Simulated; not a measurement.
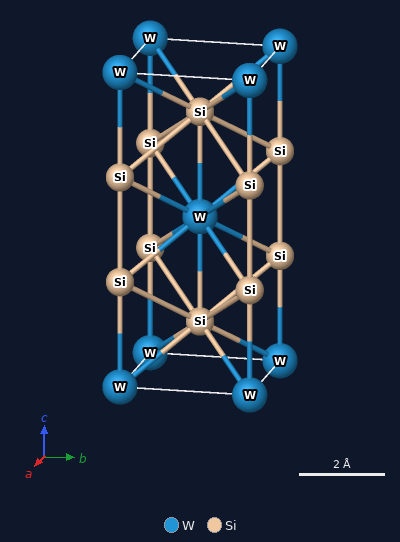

The structure (ball-and-stick view of the cell 2 times as large as that of the calculation, set on its symmetry axes, seen slightly off an axis).

**WSi$_{2}$: single-point calculation**

WSi$_{2}$ (I4/mmm, 3 atoms in the cell), computed with DFT, PBE, PAW with the program's default frozen-core files, scalar-relativistic, no spin polarisation.

It belongs to a series of runs on one base structure; here: volume scaled by 0.94, PAW files.

What the program printed
```
Engine: dft, x86_64-unknown-linux-gnu
Pseudopotentials: kind: paw
Pseudopotential: W, paw, valence charge 14, recommended cutoff 420 eV (normal), W.paw
Pseudopotential: Si, paw, valence charge 4, recommended cutoff 420 eV (normal), Si.paw
Functional definition: PBE
  parameter kappa = 0.804
  parameter beta = 0.06672455060314922
  exchange = pbe_x(kappa = kappa, mu = beta*pi^2/3)
  correlation = pbe_c(beta = beta)
Crystal: 3 atoms, lattice volume = 38.558 Å³
Basis set: ecut = 420 eV, 761 PW (Γ), exchange–correlation on 60×60×60 points (8 copies of the dense FFT grid, shifted against one another)
Bands: 15, of which v1, the nominal top of the filled ones, is band 11 counted from 1 (10 counted from 0)
Symmetry: 16 space group operations
Space group: I4/mmm (ITA 139), of the structure as read, at distance tolerance 3.4e-5 Å
k-points: 244 of 2744
Non-local potential: W, projectors of the file, l = 0: 3, l = 1: 2, l = 2: 2, l = 3: 1
Non-local potential: Si, projectors of the file, l = 0: 2, l = 1: 2, l = 2: 2
PAW form: soft (Blöchl's): semilocal exchange-correlation on the pseudo side does not see the compensation charge
PAW one-centre angular grid: W, 590 points (default); XC on 64 Gauss nodes
PAW one-centre angular grid: Si, 110 points (default); XC on 64 Gauss nodes
Initial density: superposition of atomic densities (neutral atoms: chi_scale 0, normalization atom), corrected by the library's trained network
Initial wavefunctions: pseudopotential atomic-orbital guess
Functional: x = pbe(κ = 0.804, μ = 0.2195149727645171), c = pbe(β = 0.06672455060314922)
SCF iter   1: F=—  HF=-11657.353399 eV  |F-HF|=—  |Δ(HF+E_count)|=         —  Δρ=3.67e-3  dr2=3.01e-3  ethr=1.77e-3  ⟨swp⟩=5.1  Hψ=21190  notcnv=0
preconditioner: auto → Kerker (q_TF=auto, 2.485 Å⁻¹)  [metal: Δε(μ)=0.017 eV  Ē_g=8.459 eV  σ=0.100 eV  W_gap=0.04  n_scr=10 (ndim 8)  ℏωp=22.4 eV  f_vac=0.000  D(μ)=0.27/eV (n_scr^D=0)]
SCF iter   2: F=—  HF=-11657.353416 eV  |F-HF|=—  |Δ(HF+E_count)|=   1.73e-5  Δρ=2.13e-3  dr2=1.20e-3  ethr=1.37e-5  ⟨swp⟩=1.0  Hψ=5613  notcnv=0
SCF iter   3: F=—  HF=-11657.353334 eV  |F-HF|=—  |Δ(HF+E_count)|=   8.15e-5  Δρ=2.18e-4  dr2=1.65e-5  ethr=5.47e-6  ⟨swp⟩=2.1  Hψ=5012  notcnv=0
SCF iter   4: F=—  HF=-11657.353337 eV  |F-HF|=—  |Δ(HF+E_count)|=   2.29e-6  Δρ=6.40e-5  dr2=1.74e-6  ethr=7.52e-8  ⟨swp⟩=2.1  Hψ=5293  notcnv=0
SCF iter   5: F=—  HF=-11657.353336 eV  |F-HF|=—  |Δ(HF+E_count)|=   2.88e-7  Δρ=1.62e-5  dr2=1.28e-7  ethr=7.92e-9  ⟨swp⟩=2.2  Hψ=5307  notcnv=0
SCF iter   6: F=-11657.353336 eV  HF=-11657.353336 eV  |F-HF|=1.26e-9  |Δ(HF+E_count)|=   1.42e-8  Δρ=2.76e-6  dr2=2.92e-9  ethr=4.55e-10  ⟨swp⟩=8.2  Hψ=20688  notcnv=0
SCF 1 converged in 6 iterations: F = -11657.353336 eV  dr2 = 2.92e-9
  greatest PAW one-centre occupation: 0.999 electrons in one spin orbital (limit 2), on the W atom at site 0 (counted from 0), in its partial waves of l = 0
SCF converged after 6 iterations
Free energy (F): -11657.353336 eV
Harris-Foulkes:  -11657.353336 eV  (|F-HF|=1.26e-9)
Internal energy: -11657.343735 eV  (E = F + TS)
E sigma→0 (E₀):  -11657.348536 eV
Entropy (-TS):   -0.009601 eV (-3.200 meV/atom)
Fermi energy:    17.698304 eV
--- Per-component energies (eV) ---
  E_band       = -61.565146
  E_kinetic    = 546.490601
  E_local      = -913.812644  (includes V_loc(G=0)·N_el)
  E_nonlocal   = 51.436846
  E_hartree    = 363.265243
  E_xc         = -383.912332
  E_vxc        = -341.197046  (∫ρ·V_xc dr)
  E_paw        = -9588.764209  (= ΣΔE_a)
  E_vpaw       = -131.014631  (= ΣTr[D̂ρ^β])
  E_aug_tail   = -0.000057  (compensation charges beyond the density's cutoff)
  E_ewald      = -1732.047184
  E_smearing   = -0.009601  (= −TS)
  E_closure    = -0.000000  (closes the sum)
  Σ components = -11657.353336   (vs F -11657.353336, Δ=0.00e0)
--- Forces (eV/Å), atoms counted from 1 ---
  atom   1  W      0.00000000     0.00000000    -0.00000000
  atom   2  Si     0.00000000    -0.00000000    -0.00004168
  atom   3  Si     0.00000000    -0.00000000     0.00004168
  max |Σ_I F_I| component: 3.47e-17 eV/Å
--- Stress (GPa, compression-positive) ---
       15.395206       0.000000       0.000000
        0.000000      15.395206       0.000000
       -0.000000       0.000000      15.397285
  P = ⅓ Tr σ = 15.3959 GPa (153.959 kbar)
--- Band table (eV; the first three rows and the last of 244) ---
  k-point 0: bands = ["-55.9997", "-20.3589", "-20.2925", "-20.2925", "3.1865", "10.5237", "13.9367", "14.1355", "14.6966", "14.6966", "18.3872", "20.3991", "20.7297", "20.9936", "20.9936"]
  k-point 1: bands = ["-55.9987", "-20.3564", "-20.3056", "-20.3039", "3.3597", "10.6837", "13.3659", "14.1840", "14.2439", "15.2809", "17.5512", "20.5080", "20.9504", "21.1214", "21.1791"]
  k-point 2: bands = ["-55.9960", "-20.3492", "-20.3411", "-20.3356", "3.8662", "11.1138", "12.6945", "13.2892", "14.3369", "15.8287", "15.9778", "20.3943", "21.4286", "21.5301", "21.8399"]
  k-point 243: bands = ["-55.9995", "-20.3811", "-20.2940", "-20.2940", "5.5183", "6.3913", "13.5777", "14.9259", "16.8498", "16.8498", "17.1478", "17.1478", "18.5818", "22.2822", "23.1510"]
--- Löwdin populations: 3 sites ---
  site symbol       q [e]
     0      W     13.9544
     1     Si      3.9021
     2     Si      3.9021
  spilling = 0.010976 (of n_electrons = 22.000000)
```

File populations.tsv
```
# site	symbol	l	j	q
# orbitals = lowdin
# n_electrons = 22.000000
# spilling = 0.010976
0	W	0_5S	-	1.936683
0	W	0_6S	-	0.511606
0	W	1_5P	-	5.984233
0	W	2_5D	-	5.521844
1	Si	0_3S	-	1.156527
1	Si	1_3P	-	2.745552
2	Si	0_3S	-	1.156527
2	Si	1_3P	-	2.745552
```

File rho_z.tsv
```
# z_ang	rho[e/angstrom^3]
# format = dft-planar-average/11
# lattice	-1.579034072	1.579034072	3.866045679
# lattice	1.579034072	-1.579034072	3.866045679
# lattice	1.579034072	1.579034072	-3.866045679
# sites	3
# site	74	0.000000000	0.000000000	0.000000000
# site	14	0.000000000	0.000000000	2.578980789
# site	14	0.000000000	0.000000000	-2.578980789
0.000000	8.444131e-1
0.148821	8.402820e-1
0.297643	8.270283e-1
0.446464	8.026802e-1
0.595285	7.656030e-1
0.744107	7.159353e-1
0.892928	6.562593e-1
1.041749	5.912301e-1
1.190571	5.264098e-1
1.339392	4.668848e-1
1.488213	4.162700e-1
1.637035	3.763811e-1
1.785856	3.474390e-1
1.934677	3.285137e-1
2.083498	3.180963e-1
2.232320	3.148099e-1
2.381141	3.180963e-1
2.529962	3.285137e-1
2.678784	3.474390e-1
2.827605	3.763811e-1
2.976426	4.162700e-1
3.125248	4.668848e-1
3.274069	5.264098e-1
3.422890	5.912301e-1
3.571712	6.562593e-1
3.720533	7.159353e-1
3.869354	7.656030e-1
4.018176	8.026802e-1
4.166997	8.270283e-1
4.315818	8.402820e-1
```

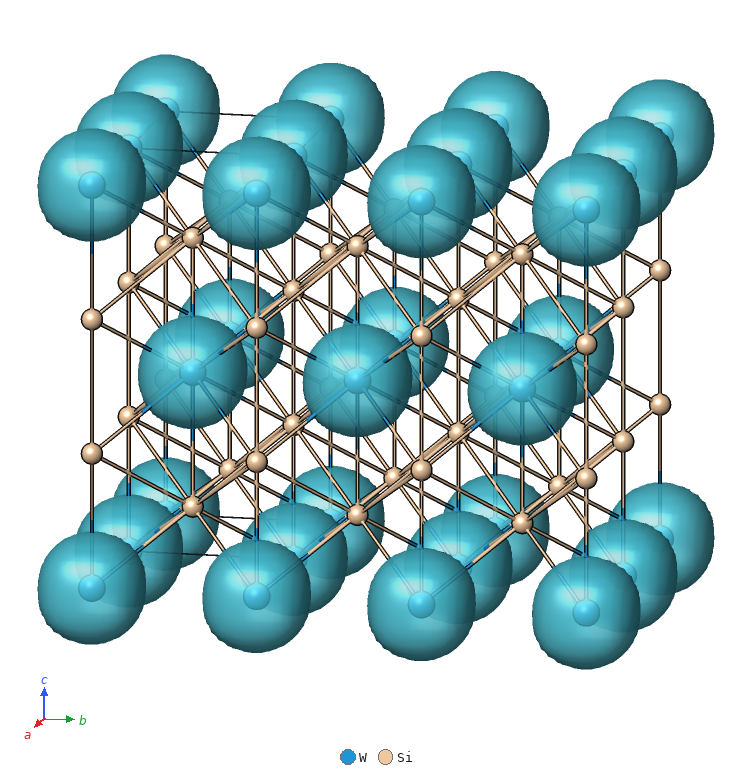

Isosurface of the valence electron density at 0.6 e/Å³ (cyan), seen slightly off an axis. Sticks mark near contacts. The outline is the cell set on symmetry axes. At this value the density breaks into separate islands; it holds about 45 % of the electrons treated as valence (semicore included). It is pinched off along the Si–Si (2.57 Å) and Si–W (2.58 Å) contacts. On the grid the lowest density along these lines, outside the cores, is 0.34 e/Å³ (Si–Si, 2.57 Å) and 0.44 e/Å³ (Si–W, 2.58 Å). In a PAW calculation such maps are meaningful between the atoms, not at the nuclei.

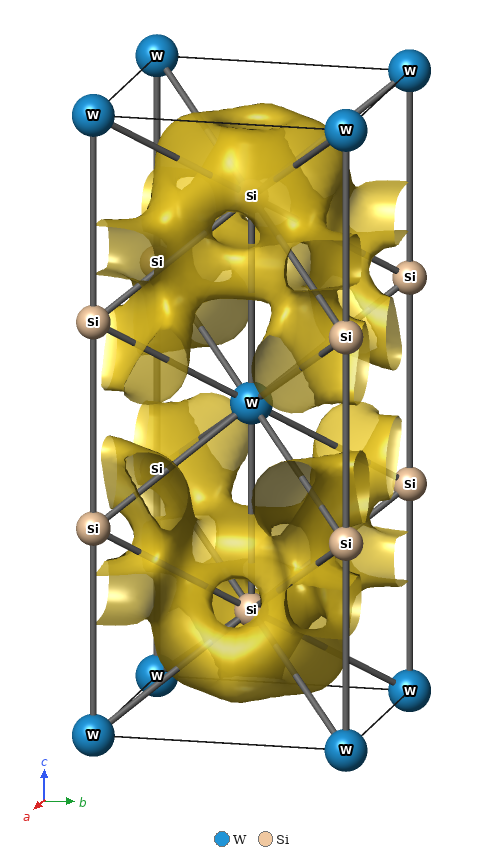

Isosurface of the ELF at 0.55 (yellow), seen slightly off an axis. Only the valence region is drawn (cores and ρ < 0.01 e/Å³ removed). Sticks mark near contacts. The outline is the cell set on symmetry axes. The ELF exceeds this value in sheets that run through the cell in two directions, counted in one cell of 6 atoms. Profiles from the grid: Si–Si (2.57 Å): the ELF is about 0.45 at the midpoint. Si–W (2.58 Å): the ELF is about 0.45 at the midpoint.

The run was set up as follows.

The input
```yaml
crystal:
  lattice:
    - [-1.5790340719, 1.5790340719, 3.8660456788]
    - [1.5790340719, -1.5790340719, 3.8660456788]
    - [1.5790340719, 1.5790340719, -3.8660456788]
  atoms:
    - { symbol: W, position: [0.0, 0.0, 0.0] }
    - { symbol: Si, position: [0.3335424621, 0.3335424621, 0.0] }
    - { symbol: Si, position: [-0.3335424621, -0.3335424621, 0.0] }
kpoints:
  mp_grid: { grid: [14, 14, 14] }
scf:
  occupations: { method: fermi_dirac, width: 0.1 }
hamiltonian:
  xc: pbe
  pseudopotentials: { kind: paw }
output:
  forces: true
  stress: true
  eigenvalues: true
  populations: true
  write_density: true
  write_potential: true
  elf: true
  volumetric_format: npy
```

Launch command:
```bash
dft run input.yaml --threads 1 --pin off --max-ram 3072MiB --backend cpu --events-out ev --progress --plain --runs-dir out
```

Key numbers

```tsv
quantity	value
outcome	converged
space group (tolerance 0.01 Å)	I4/mmm (139)
electrons treated	22
free energy	−11657.3533 eV
Fermi energy	17.698 eV
pressure	15.40 GPa
largest force (length of the vector)	under 0.001 eV/Å
hardware	1 thread of AMD EPYC (Zen 3), 32 GiB of memory available, shared host
wall time	7.6 s
peak memory	0.47 GiB
```

Notes

Spin–orbit coupling is left out, which matters for W. The cell is under a pressure of 15.4 GPa at this level, so it is not at its volume of zero pressure.
